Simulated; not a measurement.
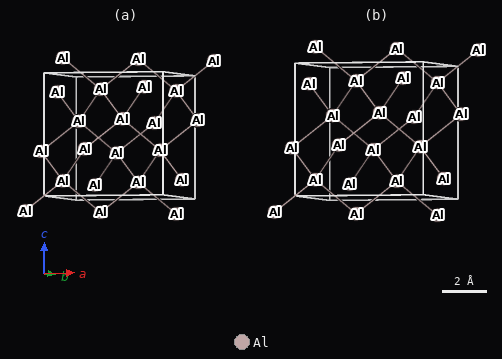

The structure of solid Al (a generated structure, set up in Fd-3m) before (left) and after (right) a relaxation, at one scale.

Style: ball-and-stick. Shown: the conventional cell (4 times the calculation's cell), from a free direction. Lengths and directions refer to the drawn axes.

Phase: diamond.

Method: DFT, revPBE, plane waves (420 eV) with PAW, scalar-relativistic. (plane-wave cutoff 420 eV; k-point mesh 10 × 10 × 10; occupations fermi dirac; smearing width 0.1 eV; no spin polarisation; cell and atoms relaxed; force threshold 0.01 eV/Å; at most 60 steps)

Describe what moved and what it gained.

Answer. No atom moves by more than 0.005 Å relative to the cell. Cell: a = b = c 5.639 → 6.085 Å (+7.9 %). Volume +25.7 %. Near-neighbour distances that change, for instance: Al–Al 2.442 → 2.635 Å. The space group stays Fd-3m (No. 227). Over 4 accepted moves (6 points after the start) the energy falls by 193 meV per atom. All forces vanish by symmetry, so only the cell relaxes. Pressure: 13.01 GPa at the start and 0.01 GPa at the end. At 2 points the geometry stayed and the basis and grid were re-selected for the new cell (energy shift of 3.8 meV per atom at most each time).

The revPBE relaxation behind this (2 atoms in its input) needed 4.8 s on 2 threads (processor not recorded). The program was a development build.
